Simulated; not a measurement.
Single-point calculation, with input and output: YbIn5Rh (part 2 of 2)

YbIn5Rh (P4/mmm, 28 atoms in the cell); DFT PBE, scalar-relativistic, plane waves, PAW, no spin polarisation; cutoff 420 eV, 3×3×3 k-mesh, Gaussian smearing of 0.05 eV. The structure was built on a prototype by a generator; it need not be a known phase. It belongs to a series of runs on one base structure; here: the perfect crystal in a cell of 28 atoms.

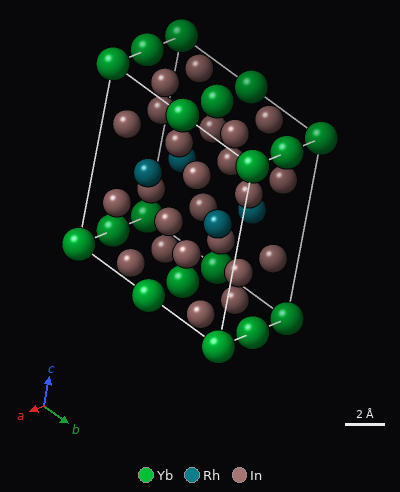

*The input geometry (spheres-only view of the cell of the calculation, seen slightly off an axis). An atom can appear more than once, as a periodic image.*

Output, continued
```
  k-point 1: bands = ["-65.5556", "-65.5556", "-65.5556", "-65.5556", "-39.1113", "-39.1111", "-39.1111", "-39.1110", "-33.5039", "-33.5039", "-33.5038", "-33.5038", "-33.5034", "-33.5034", "-33.5034", "-33.5034", "-33.4608", "-33.4605", "-33.4605", "-33.4603", "-11.5002", "-11.5002", "-11.4958", "-11.4958", "-11.4798", "-11.4798", "-11.4789", "-11.4789", "-11.4718", "-11.4699", "-11.4699", "-11.4682", "-2.3739", "-2.3514", "-2.3440", "-2.3440", "-2.3202", "-2.3141", "-2.3141", "-2.3127",
      "-2.3127", "-2.2955", "-2.2955", "-2.2833", "-2.2724", "-2.2670", "-2.2670", "-2.2625", "-2.2361", "-2.2139", "-2.2083", "-2.2083", "-2.2073", "-2.2073", "-2.2028", "-2.2028", "-2.1654", "-2.1637", "-2.1637", "-2.1606", "-2.1606", "-2.1582", "-2.1582", "-2.1526", "-2.1526", "-2.1513", "-2.1444", "-2.1411", "-2.1411", "-2.1192", "-2.1192", "-2.1124", "-2.1124", "-2.0993", "-2.0993", "-2.0958", "-2.0908", "-2.0908", "-2.0894", "-2.0894",
      "-2.0852", "-2.0810", "-2.0810", "-2.0807", "-2.0748", "-2.0748", "-2.0733", "-2.0733", "-2.0724", "-2.0724", "-2.0669", "-2.0528", "-2.0528", "-2.0525", "-2.0525", "-2.0441", "-2.0390", "-2.0279", "-2.0279", "-2.0208", "-2.0208", "-2.0023", "-2.0023", "-1.9878", "-1.9844", "-1.9844", "-1.9689", "-1.9689", "-1.9689", "-1.9689", "-1.9662", "-1.9642", "-1.9642", "-1.9634", "-1.9468", "-1.9352", "-1.9352", "-1.9238", "-1.8842", "-1.8842",
      "-1.8815", "-1.8815", "-1.8768", "-1.8768", "-1.8571", "-1.8447", "-1.8447", "-1.8067", "-1.8003", "-1.8003", "-1.7970", "-1.7523", "3.4614", "4.4520", "5.0417", "5.0417", "5.0781", "5.0781", "6.4110", "6.4110", "6.6390", "6.6611", "6.6611", "7.2373", "7.2373", "7.4089", "7.4089", "7.8689", "8.2078", "8.2716", "8.4247", "8.4247", "8.5941", "9.0509", "9.0509", "9.5232", "9.5232", "9.7818", "9.8253", "9.8253",
      "9.9250", "10.1488", "10.1488", "10.2910", "10.2910", "10.3295", "10.4158", "10.5108", "10.5108", "10.6024", "10.6220", "10.6220", "10.7026", "10.8463", "10.8463", "10.9409", "10.9409", "11.0392", "11.5886", "11.7291", "11.8147", "11.8147", "11.8233", "11.8233", "11.8266", "11.8266", "11.8914", "11.8914", "11.8932", "11.8932", "11.8932", "11.8932", "11.9006", "11.9006", "11.9091", "11.9112", "11.9112", "11.9157", "11.9157", "11.9220",
      "11.9332", "11.9332", "11.9449", "11.9449", "11.9519", "11.9519", "11.9582", "11.9592", "11.9592", "11.9677", "12.1645", "12.6833", "12.7970", "12.7970", "12.9407", "12.9407", "13.1366", "13.4244", "13.4244", "14.2567", "14.2567", "14.3119", "14.3919", "14.3919", "14.7539", "14.7539", "14.9075", "14.9075", "14.9403", "14.9403", "14.9814", "14.9814", "14.9971", "15.0948", "15.2959", "15.2959", "15.6688", "15.8447", "15.8447", "15.9063",
      "15.9218", "15.9218", "16.3251", "16.3514", "16.3514", "16.4507"]
  k-point 2: bands = ["-65.5556", "-65.5556", "-65.5556", "-65.5556", "-39.1112", "-39.1112", "-39.1111", "-39.1110", "-33.5039", "-33.5039", "-33.5037", "-33.5037", "-33.5035", "-33.5035", "-33.5034", "-33.5034", "-33.4607", "-33.4606", "-33.4605", "-33.4604", "-11.4991", "-11.4969", "-11.4949", "-11.4918", "-11.4842", "-11.4838", "-11.4796", "-11.4791", "-11.4712", "-11.4705", "-11.4696", "-11.4685", "-2.3832", "-2.3287", "-2.3279", "-2.3178", "-2.3151", "-2.3127", "-2.3116", "-2.3056",
      "-2.2965", "-2.2891", "-2.2816", "-2.2755", "-2.2753", "-2.2734", "-2.2717", "-2.2530", "-2.2466", "-2.2412", "-2.2294", "-2.2251", "-2.2238", "-2.2138", "-2.2068", "-2.2042", "-2.2041", "-2.1999", "-2.1885", "-2.1815", "-2.1734", "-2.1681", "-2.1664", "-2.1643", "-2.1476", "-2.1446", "-2.1416", "-2.1393", "-2.1376", "-2.1337", "-2.1315", "-2.1165", "-2.1105", "-2.0981", "-2.0972", "-2.0956", "-2.0941", "-2.0940", "-2.0914", "-2.0887",
      "-2.0877", "-2.0852", "-2.0811", "-2.0784", "-2.0770", "-2.0661", "-2.0611", "-2.0584", "-2.0578", "-2.0576", "-2.0552", "-2.0497", "-2.0440", "-2.0432", "-2.0430", "-2.0340", "-2.0221", "-2.0126", "-2.0088", "-2.0063", "-2.0039", "-1.9968", "-1.9848", "-1.9845", "-1.9804", "-1.9794", "-1.9745", "-1.9744", "-1.9717", "-1.9653", "-1.9593", "-1.9582", "-1.9560", "-1.9546", "-1.9535", "-1.9401", "-1.9328", "-1.9307", "-1.9184", "-1.8872",
      "-1.8792", "-1.8729", "-1.8698", "-1.8665", "-1.8615", "-1.8430", "-1.8333", "-1.8272", "-1.8120", "-1.8008", "-1.7971", "-1.7847", "3.4278", "4.2956", "5.2111", "5.3407", "5.3958", "5.5083", "5.7346", "5.9541", "6.1444", "6.5566", "6.7872", "7.0204", "7.2339", "7.5069", "7.5464", "7.6109", "7.7207", "8.7201", "8.7394", "8.8498", "8.9582", "9.4616", "9.4790", "9.5403", "9.5951", "9.6699", "9.7411", "9.7636",
      "9.8054", "9.9034", "10.1708", "10.2075", "10.2402", "10.3755", "10.4072", "10.4276", "10.5165", "10.5376", "10.7203", "10.7760", "10.7931", "10.9752", "11.0157", "11.0506", "11.1151", "11.1720", "11.6556", "11.6947", "11.7248", "11.7512", "11.7692", "11.7776", "11.7907", "11.8204", "11.8551", "11.8644", "11.8854", "11.8855", "11.8874", "11.8914", "11.8931", "11.8962", "11.9031", "11.9045", "11.9063", "11.9143", "11.9286", "11.9329",
      "11.9361", "11.9385", "11.9518", "11.9519", "11.9644", "11.9854", "11.9927", "12.0010", "12.0033", "12.0259", "12.0891", "12.2637", "12.4416", "12.6823", "12.7113", "12.8127", "13.0771", "13.1282", "13.2899", "13.3142", "13.3380", "13.5969", "14.1461", "14.2466", "14.5421", "14.6117", "14.6687", "14.8761", "14.9524", "15.1237", "15.2359", "15.3797", "15.4909", "15.6624", "15.7674", "15.7786", "15.8143", "15.8792", "16.0961", "16.1485",
      "16.3383", "16.4052", "16.4619", "16.4658", "16.7016", "16.7111"]
  k-point 5: bands = ["-65.5556", "-65.5556", "-65.5556", "-65.5556", "-39.1112", "-39.1111", "-39.1111", "-39.1110", "-33.5037", "-33.5037", "-33.5037", "-33.5037", "-33.5035", "-33.5035", "-33.5035", "-33.5035", "-33.4606", "-33.4605", "-33.4605", "-33.4604", "-11.4942", "-11.4942", "-11.4936", "-11.4916", "-11.4851", "-11.4838", "-11.4838", "-11.4832", "-11.4707", "-11.4701", "-11.4701", "-11.4689", "-2.3833", "-2.3410", "-2.3319", "-2.3319", "-2.3135", "-2.3135", "-2.2976", "-2.2877",
      "-2.2858", "-2.2749", "-2.2688", "-2.2688", "-2.2682", "-2.2537", "-2.2507", "-2.2492", "-2.2367", "-2.2364", "-2.2346", "-2.2346", "-2.2293", "-2.2293", "-2.2172", "-2.2111", "-2.2049", "-2.2049", "-2.1924", "-2.1924", "-2.1911", "-2.1889", "-2.1787", "-2.1692", "-2.1630", "-2.1630", "-2.1578", "-2.1541", "-2.1541", "-2.1513", "-2.1513", "-2.1367", "-2.1120", "-2.1079", "-2.1079", "-2.1042", "-2.1039", "-2.1039", "-2.0946", "-2.0886",
      "-2.0743", "-2.0743", "-2.0692", "-2.0504", "-2.0504", "-2.0485", "-2.0479", "-2.0405", "-2.0405", "-2.0401", "-2.0390", "-2.0360", "-2.0328", "-2.0256", "-2.0248", "-2.0179", "-2.0179", "-2.0043", "-1.9958", "-1.9950", "-1.9950", "-1.9950", "-1.9935", "-1.9935", "-1.9831", "-1.9831", "-1.9788", "-1.9767", "-1.9709", "-1.9615", "-1.9615", "-1.9562", "-1.9562", "-1.9383", "-1.9355", "-1.9355", "-1.9309", "-1.9258", "-1.9142", "-1.9116",
      "-1.9116", "-1.8889", "-1.8843", "-1.8843", "-1.8758", "-1.8722", "-1.8625", "-1.8408", "-1.7914", "-1.7914", "-1.7774", "-1.7729", "3.5606", "4.8125", "4.8220", "4.8220", "4.9571", "4.9571", "6.0641", "6.7563", "6.7850", "6.8315", "6.8315", "6.9187", "7.1350", "7.3907", "7.4123", "7.4123", "8.0316", "8.8441", "8.8445", "8.9464", "8.9464", "9.2777", "9.4950", "9.4950", "9.5884", "9.5884", "9.6468", "9.7251",
      "9.8815", "9.8815", "9.9083", "9.9813", "10.0348", "10.2483", "10.2483", "10.3254", "10.3485", "10.7946", "10.7946", "10.8172", "10.8186", "10.8186", "10.9512", "10.9833", "11.1744", "11.4040", "11.4413", "11.4992", "11.4992", "11.7711", "11.8042", "11.8042", "11.8541", "11.8591", "11.8613", "11.8727", "11.8727", "11.8824", "11.8824", "11.8843", "11.9059", "11.9059", "11.9076", "11.9147", "11.9200", "11.9246", "11.9246", "11.9381",
      "11.9381", "11.9512", "11.9512", "11.9521", "11.9527", "11.9527", "11.9548", "11.9676", "12.0612", "12.0612", "12.0739", "12.2324", "12.2814", "12.5403", "12.7911", "13.1502", "13.1502", "13.4502", "13.4881", "13.4881", "13.5495", "13.5495", "13.8425", "14.1792", "14.1792", "14.4823", "14.9844", "15.1442", "15.1442", "15.1500", "15.3723", "15.5914", "15.5966", "15.5966", "15.6176", "15.8434", "15.8581", "15.8581", "15.9292", "16.0924",
      "16.5531", "16.5868", "16.6149", "16.6149", "16.7290", "16.7290"]
```

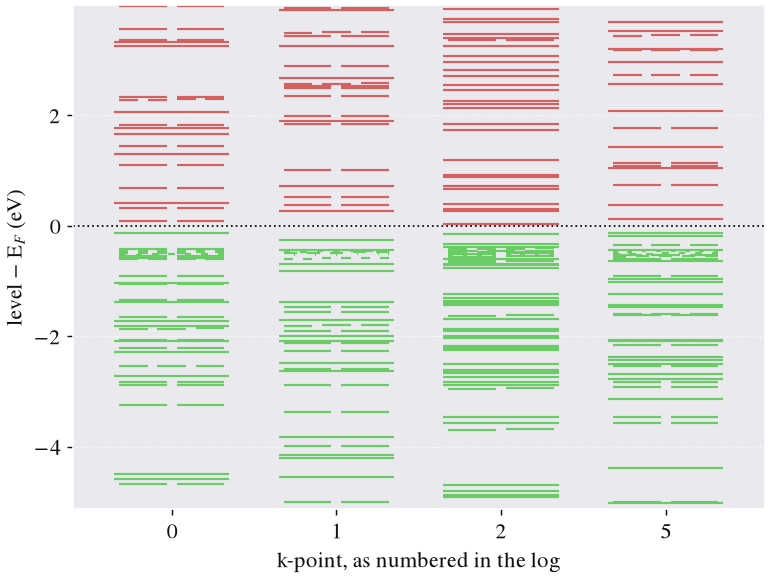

*Kohn–Sham levels near the Fermi level (dotted) at the few k-points that the log prints; levels within 0.02 eV of each other stand side by side.*

The system is metallic on the full mesh.

Summary

```json
{"quantity": "outcome", "value": "converged"}
{"quantity": "space group (tolerance 0.01 Å)", "value": "P4/mmm (123)"}
{"quantity": "electrons treated", "value": "424"}
{"quantity": "free energy", "value": "−192759.4094 eV"}
{"quantity": "Fermi energy", "value": "12.417 eV"}
{"quantity": "gap on the k-point mesh", "value": "none (metallic)"}
{"quantity": "pressure", "value": "−0.05 GPa"}
{"quantity": "largest force (length of the vector)", "value": "0.014 eV/Å"}
{"quantity": "wall time", "value": "5.6 s (CPU time 41 s)"}
{"quantity": "peak memory", "value": "4.5 GiB"}
```

Hardware: 8 threads of AMD EPYC 9R45 (Zen 5). The host was shared with other jobs. The program was a development build.
